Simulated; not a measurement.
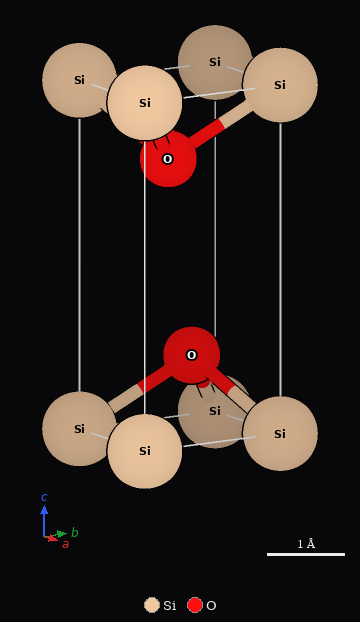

Figure 1. The structure as given in the input (ball-and-stick view of the cell of the calculation, seen slightly off an axis).

SiO2: band-structure calculation

- system: SiO2 (3 atoms in the cell)
- method: DFT HSE06, scalar-relativistic, plane waves, PAW, no spin polarisation (unnamed code)

The structure was made by a generator, so it may or may not be a known phase. Figures and captions count atoms from 1; the log counts them from 0 in places.

The program's output
```
Warning: output.stress: scf.convergence.dr2_threshold = 1e-7 eV (the SCF's general default) is looser than the 3e-10 eV advised for a printed stress (1e-10 eV for each atom of the cell: 3). What an SCF threshold leaves in a stress goes as its square root, and in the free energy as the threshold itself, and one threshold admits the most on a small cell: of the crystals measured, under no hybrid functional and no lock of the moments, on runs that ended without the residual-converged pass, on stresses that held no estimate of that error, the worst erred by over 100 MPa in a component at 1e-7 eV an atom and by under 5 at 1e-10. Set scf.convergence.dr2_threshold to 3e-10 eV or tighter. The threshold is an SCF's pass mark: one that does not reach it within its budget of iterations ends unconverged, or closes short of it on a stop that the run arms, and scf.convergence.dr2_threshold's page says what that costs each kind of run
Warning: output.stress: scf.exx.energy_threshold = 1e-6 eV is looser than the 3e-8 eV advised for a stress under a hybrid functional (1e-8 eV for each atom of the cell: 3). Every SCF of the exchange loop can meet its threshold on dr2 while the loop round them stops early: no threshold on dr2 bounds what that leaves in the stress. Set scf.exx.energy_threshold to 3e-8 eV or tighter. The threshold is the loop's pass mark: a loop that does not reach it within its budget of cycles ends unconverged, and scf.exx.energy_threshold's page has the law
Engine: dft, x86_64-unknown-linux-gnu
Pseudopotentials: kind: paw
Pseudopotential: Si, paw, valence charge 4, recommended cutoff 420 eV (normal), Si.paw
Pseudopotential: O, paw, valence charge 6, recommended cutoff 420 eV (normal), O.paw
Functional definition: HSE06
  parameter a = 0.25
  parameter omega = 0.11/bohr
  exchange = pbe_x - a*pbe_x_sr(omega) + a*exact_x_sr(omega)
  correlation = pbe_c
Crystal: 3 atoms, lattice volume = 28.746 Å³
Basis set: ecut = 420 eV, 549 PW (Γ), exchange–correlation on 36×36×64 points (8 copies of the dense FFT grid, shifted against one another)
Bands: 12, of which v1, the nominal top of the filled ones, is band 8 counted from 1 (7 counted from 0)
Symmetry: 12 space group operations
Space group: P-3m1 (ITA 164), of the structure as read, at distance tolerance 3.1e-5 Å
k-points: 24 of 144
Non-local potential: Si, projectors of the file, l = 0: 2, l = 1: 2, l = 2: 2
Non-local potential: O, projectors of the file, l = 0: 2, l = 1: 2, l = 2: 1
PAW form: soft (Blöchl's): semilocal exchange-correlation on the pseudo side does not see the compensation charge
PAW frozen core: Si, regenerated for the run's functional, and the local potential with it (the file was generated under x = pbe(κ = 0.804, μ = 0.2195149727645171), c = pbe(β = 0.06672455060314922))
PAW frozen core: O, regenerated for the run's functional, and the local potential with it (the file was generated under x = pbe(κ = 0.804, μ = 0.2195149727645171), c = pbe(β = 0.06672455060314922))
PAW one-centre angular grid: Si, 110 points (default); XC on 64 Gauss nodes
PAW one-centre angular grid: O, 110 points (default); XC on 96 Gauss nodes
Initial density: superposition of atomic densities (neutral atoms: chi_scale 0, normalization atom), corrected by the library's trained network
Initial wavefunctions: pseudopotential atomic-orbital guess
Functional: x = pbe(κ = 0.804, μ = 0.2195149727645171), c = pbe(β = 0.06672455060314922), warm-up for x = pbe(κ = 0.804, μ = 0.2195149727645171) + 0.25 (exact − pbe) at short range (hse, ω = 0.20786987370883472 Å⁻¹), c = pbe(β = 0.06672455060314922); HSE06 as pw.x's `hse` composes it (authors' and Libxc's form: `xc: wpbeh`)
SCF iter   1: F=—  HF=-1773.115191 eV  |F-HF|=—  |Δ(HF+E_count)|=         —  Δρ=2.35e-3  dr2=1.58e-3  ethr=1.77e-3  ⟨swp⟩=2.0  Hψ=2031  notcnv=0
preconditioner: auto → none  [insulator: Δε(μ)=6.172 eV  Ē_g=18.745 eV  σ=0.020 eV  W_gap=1.00  n_scr=2 (ndim 8)  ℏωp=27.7 eV  f_vac=0.089  D(μ)=0.00/eV (n_scr^D=0)]
iter 2 solved again at ethr=6.89e-7 eV; its pass at ethr=9.87e-6 eV (dr2=1.10e-4 eV) is discarded
SCF iter   2: F=-1773.115357 eV  HF=-1773.115170 eV  |F-HF|=1.87e-4  |Δ(HF+E_count)|=   2.09e-5  Δρ=1.09e-3  dr2=1.11e-4  ethr=6.89e-7  ⟨swp⟩=2.1  Hψ=1335  notcnv=0  defer=1
SCF 1 stopped early in 2 iterations: F = -1773.115357 eV  dr2 = 1.11e-4
  greatest PAW one-centre occupation: 0.866 electrons in one spin orbital (limit 2), on the O atom at site 2 (counted from 0), in its partial waves of l = 0
Initial density: handed on by an earlier stage of this run
Initial wavefunctions: those handed on with the density
Functional: x = pbe(κ = 0.804, μ = 0.2195149727645171) + 0.25 (exact − pbe) at short range (hse, ω = 0.20786987370883472 Å⁻¹), c = pbe(β = 0.06672455060314922); HSE06 as pw.x's `hse` composes it (authors' and Libxc's form: `xc: wpbeh`)
Exchange kernel: α = 0.2500, screened, ω = 0.2079 Å⁻¹, Wigner–Seitz truncation, v(0) = 1035.2763 eV·Å³, q-mesh 6×6×4, nearest image of the exchange supercell L = 16.12 Å, pair-density grid 12×12×24, without the augmentation charges, whose exchange is taken in its separable form by FFT convolution over the k-point mesh (sized by the pseudopotential files, 16×16×32 at the most), smooth part of the exact exchange by density-matrix convolution
Frozen-core exchange: fock
SCF iter   1: F=—  HF=-1773.422649 eV  |F-HF|=—  |Δ(HF+E_count)|=         —  Δρ=8.15e-3  dr2=1.43e-2  ethr=6.96e-6  ⟨swp⟩=7.1  Hψ=1377  notcnv=0
preconditioner: auto → none  [insulator: Δε(μ)=8.142 eV  Ē_g=21.431 eV  σ=0.020 eV  W_gap=1.00  n_scr=2 (ndim 8)  ℏωp=27.7 eV  f_vac=0.088  D(μ)=0.00/eV (n_scr^D=0)]
SCF iter   2: F=—  HF=-1773.417255 eV  |F-HF|=—  |Δ(HF+E_count)|=   5.39e-3  Δρ=4.25e-3  dr2=2.04e-3  ethr=6.96e-6  ⟨swp⟩=4.0  Hψ=904  notcnv=0  defer=1
SCF iter   3: F=—  HF=-1773.421631 eV  |F-HF|=—  |Δ(HF+E_count)|=   4.38e-3  Δρ=1.73e-3  dr2=6.57e-4  ethr=6.96e-6  ⟨swp⟩=4.0  Hψ=784  notcnv=0  defer=1
SCF iter   4: F=—  HF=-1773.421395 eV  |F-HF|=—  |Δ(HF+E_count)|=   2.36e-4  Δρ=3.04e-4  dr2=1.48e-5  ethr=3.99e-6  ⟨swp⟩=3.0  Hψ=567  notcnv=0
SCF iter   5: F=—  HF=-1773.421450 eV  |F-HF|=—  |Δ(HF+E_count)|=   5.42e-5  Δρ=2.34e-4  dr2=1.20e-5  ethr=5.12e-8  ⟨swp⟩=4.0  Hψ=802  notcnv=0  defer=1
SCF iter   6: F=-1773.421448 eV  HF=-1773.421446 eV  |F-HF|=1.52e-6  |Δ(HF+E_count)|=   3.54e-6  Δρ=5.87e-5  dr2=1.26e-6  ethr=5.12e-8  ⟨swp⟩=3.3  Hψ=652  notcnv=0
SCF 2 stopped early in 6 iterations: F = -1773.421448 eV  dr2 = 1.26e-6
  Residual-converged pass: ⟨swp⟩=4.0  Hψ=834  notcnv=0  max |occ|·‖R‖ = 6.7e-6 eV (tolerance 6.7e-6 eV)  dr2=1.30e-6  dr2_onsite=3.00e-8  max |Δocc| = 0.0e0
  greatest PAW one-centre occupation: 0.869 electrons in one spin orbital (limit 2), on the O atom at site 2 (counted from 0), in its partial waves of l = 0
hybrid outer 1: dexx = +5.576e-3 eV, tail = 9.71e-6 eV
Exchange kernel: α = 0.2500, screened, ω = 0.2079 Å⁻¹, Wigner–Seitz truncation, v(0) = 1035.2763 eV·Å³, q-mesh 6×6×4, nearest image of the exchange supercell L = 16.12 Å, pair-density grid 12×12×24, without the augmentation charges, whose exchange is taken in its separable form by FFT convolution over the k-point mesh (sized by the pseudopotential files, 16×16×32 at the most), smooth part of the exact exchange by density-matrix convolution
Frozen-core exchange: fock
SCF iter   1: F=—  HF=-1773.421448 eV  |F-HF|=—  |Δ(HF+E_count)|=         —  Δρ=3.27e-5  dr2=9.96e-8  ethr=3.03e-7  ⟨swp⟩=5.5  Hψ=778  notcnv=0
preconditioner: auto → none  [insulator: Δε(μ)=8.134 eV  Ē_g=21.411 eV  σ=0.020 eV  W_gap=1.00  n_scr=2 (ndim 8)  ℏωp=27.7 eV  f_vac=0.092  D(μ)=0.00/eV (n_scr^D=0)]
SCF iter   2: F=—  HF=-1773.421448 eV  |F-HF|=—  |Δ(HF+E_count)|=   2.84e-7  Δρ=2.48e-5  dr2=1.20e-7  ethr=5.56e-10  ⟨swp⟩=4.5  Hψ=862  notcnv=0  defer=4
SCF iter   3: F=—  HF=-1773.421448 eV  |F-HF|=—  |Δ(HF+E_count)|=   3.66e-8  Δρ=5.68e-6  dr2=3.45e-9  ethr=5.56e-10  ⟨swp⟩=3.0  Hψ=620  notcnv=0
SCF iter   4: F=-1773.421448 eV  HF=-1773.421448 eV  |F-HF|=2.35e-9  |Δ(HF+E_count)|=   1.55e-8  Δρ=3.88e-6  dr2=2.70e-9  ethr=1.37e-11  ⟨swp⟩=4.4  Hψ=925  notcnv=0  defer=7
SCF 3 converged in 4 iterations: F = -1773.421448 eV  dr2 = 2.70e-9
  Residual-converged pass: ⟨swp⟩=3.0  Hψ=591  notcnv=0  max |occ|·‖R‖ = 5.4e-7 eV (tolerance 5.4e-7 eV)  dr2=2.71e-9  dr2_onsite=2.00e-10  max |Δocc| = 0.0e0
```

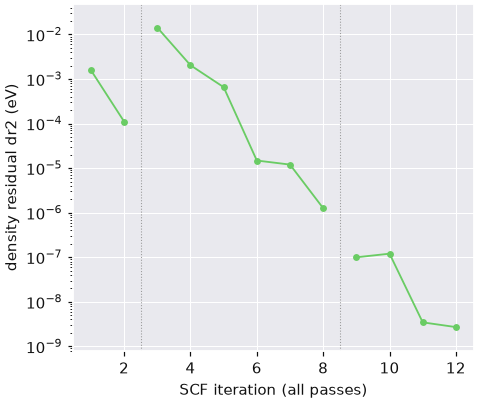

Figure 2. Convergence of the self-consistent field: density residual dr2 against the SCF iteration. The run starts with a semilocal functional; after that each stretch between dotted lines is one SCF of the hybrid functional between two exact rebuilds of the exchange operator by the outer loop. Early passes are stopped at a loose threshold. The passes take 2, 6 and 4 iterations.

```
hybrid outer 2: dexx = +1.519e-7 eV, tail = 7.65e-9 eV, Δε = 9.64e-4 eV (about 3.07e-5 eV left of the loop's levels), ΔF = 6.84e-3 eV/Å (tail 5.39e-4)
NSCF: frozen V_eff on 39 k-points
hybrid SCF converged: 2 outer / 10 inner (+2 warm-up), last move |dexx| = 1.52e-7 eV, tail = 7.65e-9 eV
Stability not checked: this state was not tested for a lower state beside it, because the functional holds exact exchange (a hybrid, or Hartree-Fock), whose exchange loop this test does not read (fock_operator; see scf.lower_state_search)
Free energy (F): -1773.421448 eV
Frozen-core exchange: fock
Harris-Foulkes:  -1773.421448 eV  (|F-HF|=2.35e-9)
Internal energy: -1773.421448 eV  (E = F + TS)
E sigma→0 (E₀):  -1773.421448 eV
Fermi energy:    8.778582 eV
--- Per-component energies (eV) ---
  E_band       = -49.533175
  E_kinetic    = 406.684377
  E_local      = -855.830253  (includes V_loc(G=0)·N_el)
  E_nonlocal   = 114.749941
  E_hartree    = 314.944670
  E_xc         = -165.702586
  E_vxc        = -191.322692  (∫ρ·V_xc dr)
  E_exx        = -45.916002  (= α·E_x^exact, valence–valence)
  E_paw        = -824.552338  (= ΣΔE_a)
  E_vpaw       = -61.875478  (= ΣTr[D̂ρ^β])
  E_aug_tail   = 0.005047  (compensation charges beyond the density's cutoff)
  E_ewald      = -717.691868
  E_core_change = -0.112436  (= ΣΔE_core)
  E_smearing   = -0.000000  (= −TS)
  E_closure    = 0.000000  (closes the sum)
  Σ components = -1773.421448   (vs F -1773.421448, Δ=0.00e0)
--- Forces (eV/Å), atoms counted from 1 ---
  atom   1  Si     0.00000000     0.00000000     0.00000000
  atom   2  O      0.00000000    -0.00000000    -0.72209461
  atom   3  O     -0.00000000     0.00000000     0.72209461
  max |Σ_I F_I| component: 2.22e-16 eV/Å
--- Stress (GPa, compression-positive) ---
       -7.109261      -0.000000       0.000000
       -0.000000      -7.109261      -0.000000
        0.000000      -0.000000      -4.410269
  P = ⅓ Tr σ = -6.2096 GPa (-62.096 kbar)
--- Band table (eV; the first three rows and the last of 24) ---
  k-point 0: bands = ["-18.3896", "-14.3599", "-1.1038", "2.4088", "2.4088", "3.5790", "3.5790", "4.4581", "12.8456", "14.9149", "20.2881", "20.2881"]
  k-point 1: bands = ["-18.3534", "-14.4495", "-0.6580", "2.4199", "2.4199", "3.5674", "3.5674", "3.8247", "13.3551", "14.9250", "20.0131", "20.2517"]
  k-point 2: bands = ["-18.3158", "-14.5393", "-0.0759", "2.4318", "2.4318", "3.0782", "3.5559", "3.5559", "13.9251", "14.9014", "19.4160", "20.2164"]
  k-point 23: bands = ["-14.5764", "-14.5764", "-3.6708", "-1.6346", "-1.6346", "0.1559", "3.8485", "3.8485", "17.5392", "20.2650", "20.5463", "20.5463"]
--- Löwdin populations: 3 sites ---
  site symbol       q [e]
     0     Si      2.3205
     1      O      6.7252
     2      O      6.7252
  spilling = 0.014316 (of n_electrons = 16.000000)
```

File populations.tsv
```
# site	symbol	l	j	q
# orbitals = lowdin
# n_electrons = 16.000000
# spilling = 0.014316
0	Si	0_3S	-	0.721063
0	Si	1_3P	-	1.599429
1	O	0_2S	-	1.664691
1	O	1_2P	-	5.060534
2	O	0_2S	-	1.664691
2	O	1_2P	-	5.060534
```

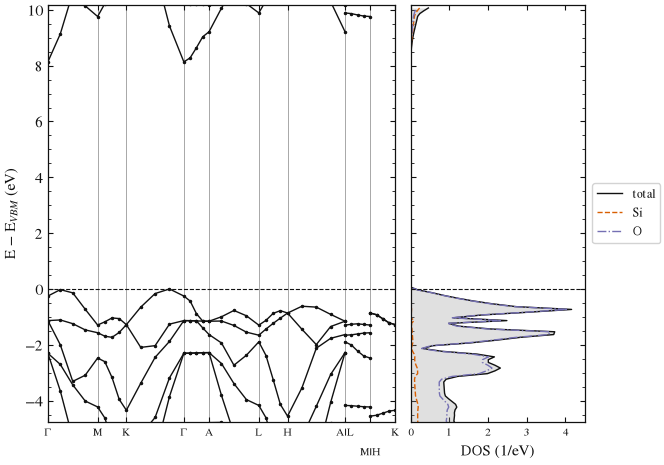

Figure 3. Band structure along Γ–M–K–Γ–A–L–H–A|L–M|H–K and density of states (projected on Löwdin-orthogonalised atomic shells), with energies from the valence-band top. There is a gap of 8.13 eV on this path, indirect, from between K and Γ to Γ.

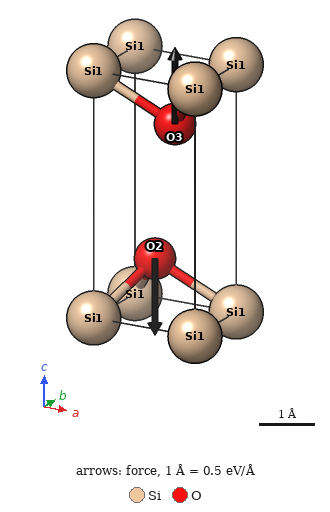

Figure 4. Forces on the atoms as black arrows (ball-and-stick view of the cell of the calculation, seen slightly off an axis; atoms are numbered from 1 in the order of the input). The largest act on O2, O3 (0.72 eV/Å). The geometry is not a stationary point of this energy.

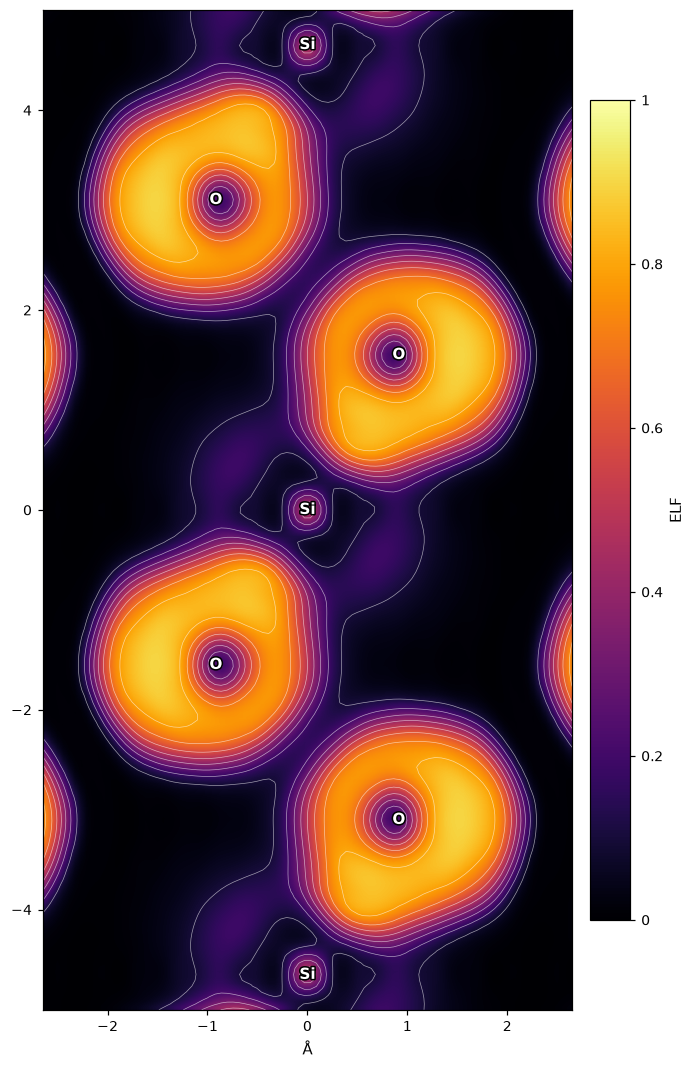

Figure 5. Electron localisation function on the (110) plane of the conventional cell. Si–O (1.80 Å): the ELF peaks at about 0.85 between the atoms, which marks a shared but strongly polarised pair. The fields are those of the smooth PAW valence density.

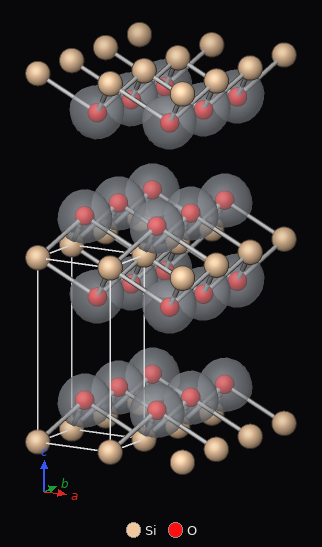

Figure 6. Isosurface of the valence charge density (pseudo) at 1.5 e/Å³ (grey), seen slightly off an axis. Sticks mark near contacts. The outline is the cell set on symmetry axes. At this value the density breaks into separate islands; it holds about 50 % of the electrons treated as valence. It is pinched off along the Si–O (1.80 Å) contacts. On the grid the lowest density along these lines, outside the cores, is 0.63 e/Å³ (Si–O, 1.80 Å).

The run was set up as follows.

The input
```yaml
crystal:
  lattice:
    - [2.6864663187, 0.0, 0.0]
    - [-1.3432331594, 2.3265480784, 0.0]
    - [0.0, 0.0, 4.5992610044]
  atoms:
    - { symbol: Si, position: [0.0, 0.0, 0.0] }
    - { symbol: O, position: [0.3333333333, 0.6666666667, 0.1990761493] }
    - { symbol: O, position: [0.6666666667, 0.3333333333, 0.8009238507] }
basis:
  ecutwfc: 420
kpoints:
  mp_grid: { grid: [6, 6, 4] }
  band_path:
    path:
      - [[0.0, 0.0, 0.0], [0.5, 0.0, 0.0], [0.33333333, 0.33333333, 0.0], [0.0, 0.0, 0.0], [0.0, 0.0, 0.5], [0.5, 0.0, 0.5], [0.33333333, 0.33333333, 0.5], [0.0, 0.0, 0.5]]
      - [[0.5, 0.0, 0.5], [0.5, 0.0, 0.0]]
      - [[0.33333333, 0.33333333, 0.5], [0.33333333, 0.33333333, 0.0]]
    npoints: 4
hamiltonian:
  xc: hse06
scf:
  occupations: { method: gaussian, width: 0.02 }
output:
  forces: true
  stress: true
  eigenvalues: true
  populations: true
  dos: { projected: true, de: 0.02 }
  bader: false
  write_density: true
  write_potential: true
  elf: true
  volumetric_format: npy
```

Command:
```bash
dft run input.yaml --threads 1 --pin off --max-ram 2560MiB --backend cpu --events-out ev --progress --plain --runs-dir out
```

Results in brief

| quantity | value |
| --- | --- |
| outcome | converged |
| space group (tolerance 0.01 Å) | P-3m1 (164) |
| electrons treated | 16 |
| free energy | −1773.4214 eV |
| Fermi energy | 8.779 eV |
| gap on the k-point mesh | 8.13 eV |
| gap on the band path | 8.13 eV |
| pressure | −6.21 GPa |
| largest force (length of the vector) | 0.722 eV/Å |
| hardware | 1 thread of Intel Xeon (Granite Rapids), 192 GiB of memory available, shared host |
| wall time | 68 s |
| peak memory | 0.7 GiB |

Notes

The program warns: the exchange loop's threshold is looser than advised for the stress; the SCF threshold is looser than advised for the printed stress. The cell is under a tension of 6.2 GPa at this level, so it is not at its volume of zero pressure.
